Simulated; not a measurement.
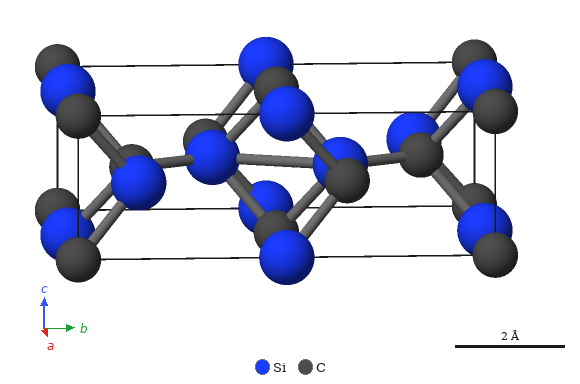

Starting structure of a crystal of SiC (a generated structure, set up in Pbam) (coarse preliminary run). Style: ball-and-stick. Shown: the cell of the calculation, from a free direction.

The calculation used an electronic-structure code, DFT PBE, scalar-relativistic, plane waves, PAW.

The input:
```yaml
crystal:
  lattice:
    - [5.56765075, 0.0, 0.0]
    - [0.0, 7.67880497, 0.0]
    - [0.0, 0.0, 2.67546321]
  atoms:
    - { symbol: Si, position: [0.58691247, 0.64905969, 0.5] }
    - { symbol: Si, position: [0.41308753, 0.35094031, 0.5] }
    - { symbol: Si, position: [0.0, 0.5, 0.0] }
    - { symbol: Si, position: [0.08691247, 0.85094031, 0.5] }
    - { symbol: Si, position: [0.91308753, 0.14905969, 0.5] }
    - { symbol: Si, position: [0.5, 0.0, 0.0] }
    - { symbol: C, position: [0.08691247, 0.35094031, 0.5] }
    - { symbol: C, position: [0.91308753, 0.64905969, 0.5] }
    - { symbol: C, position: [0.5, 0.5, 0.0] }
    - { symbol: C, position: [0.58691247, 0.14905969, 0.5] }
    - { symbol: C, position: [0.41308753, 0.85094031, 0.5] }
    - { symbol: C, position: [0.0, 0.0, 0.0] }
basis:
  ecutwfc: 420
kpoints:
  mp_grid: { grid: [4, 2, 6] }
hamiltonian:
  xc: pbe
scf:
  occupations: { method: gaussian, width: 0.1 }
  lower_state_search: "off"
output:
  forces: true
  stress: true
  eigenvalues: true
relax:
  adjacent_minimum: "off"
  f_tol: 0.04
  max_steps: 70
  cell: { stress_tol: 0.4 }
```

Run as
```bash
dft run input.yaml --threads 1 --pin off --max-ram 2560MiB --backend cpu --events-out ev --progress --plain --runs-dir out
```

What does the optimiser find from here?

The largest moves relative to the cell, 0.17 Å, are those of C7, C8, C10 and C11. C10 goes roughly along −a. By element the largest moves are C 0.17 Å, Si 0.04 Å. The volume changes by +9.8 %, with a 5.568 → 5.217 Å (−6.3 %), b 7.679 → 8.203 Å (+6.8 %), c 2.675 → 2.934 Å (+9.7 %). Some distances before and after: Si3–C7 1.826 → 1.955 Å, Si1–C9 1.826 → 1.947 Å, Si1–Si2 2.485 → 2.560 Å, Si1–C8 1.816 → 1.849 Å. Among the angles between lasting bonds that change: C8–Si4–C11 122.0° → 112.5°, Si2–C10–Si6 113.0° → 121.6°, Si5–Si4–C8 125.1° → 133.5°. The space group stays Pbam (No. 55). After 6 accepted moves (9 points after the start) the energy has fallen by 3.060 eV per cell of the calculation. The largest force component goes from 2.2 to 0.0011 eV/Å. Pressure: 33.64 GPa at the start and 0.02 GPa at the end. The line search rejected the trial step at point 3 of the run, counted from 0. The SCF was repeated twice at an unchanged geometry on a basis and grid sized afresh for the cell, which shifted the energy by 66.1 meV per cell of the calculation at most.

Step by step:

```
step  E − E(0), meV/atom  largest force component, eV/Å  pressure, GPa  volume, Å³/atom                      note
   0                0.00                         2.1827          33.64            9.532                          
   1             -155.02                         1.5784          17.07           10.000                          
   2             -237.97                         0.9423           2.02           10.459                          
   3             -236.11                         1.5725          -0.42           10.491                  rejected
   4             -247.01                         0.1859           0.07           10.501                          
   5             -248.84                         0.1280          -0.54           10.435                          
   6             -249.43                         0.0155           0.04           10.439                          
   7             -254.93                         0.0153           0.65           10.439  same geometry, new basis
   8             -255.00                         0.0008           0.02           10.464                          
   9             -255.04                         0.0011           0.02           10.464  same geometry, new basis
```

Final geometry:

```
CELL_PARAMETERS angstrom
5.21728 0.00000 0.00000
0.00000 8.20283 0.00000
0.00000 0.00000 2.93418
ATOMIC_POSITIONS crystal
Si 0.59089 0.64495 0.50000
Si 0.40911 0.35505 0.50000
Si 0.00000 0.50000 0.00000
Si 0.09089 0.85505 0.50000
Si 0.90911 0.14495 0.50000
Si 0.50000 0.00000 0.00000
C 0.05505 0.34636 0.50000
C 0.94495 0.65364 0.50000
C 0.50000 0.50000 0.00000
C 0.55505 0.15364 0.50000
C 0.44495 0.84636 0.50000
C 0.00000 0.00000 0.00000
```

The end point in the same view:

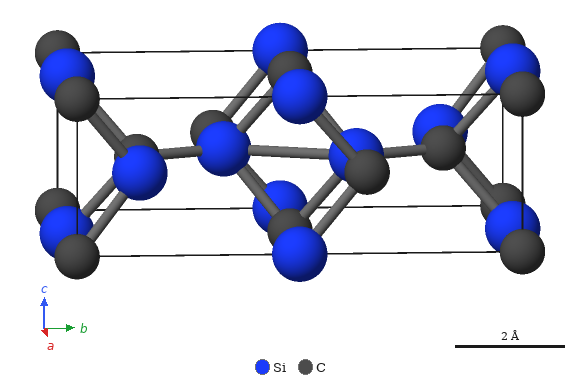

Limits of the set-up: the k-point mesh may be coarse for a cell with partly filled bands.

Timing: the PBE cell relaxation behind this (12 atoms in its input) took 71 s on one thread of Intel Xeon, with a peak memory of 0.44 GiB. The host was shared, so the time is rough. The program was a development build.
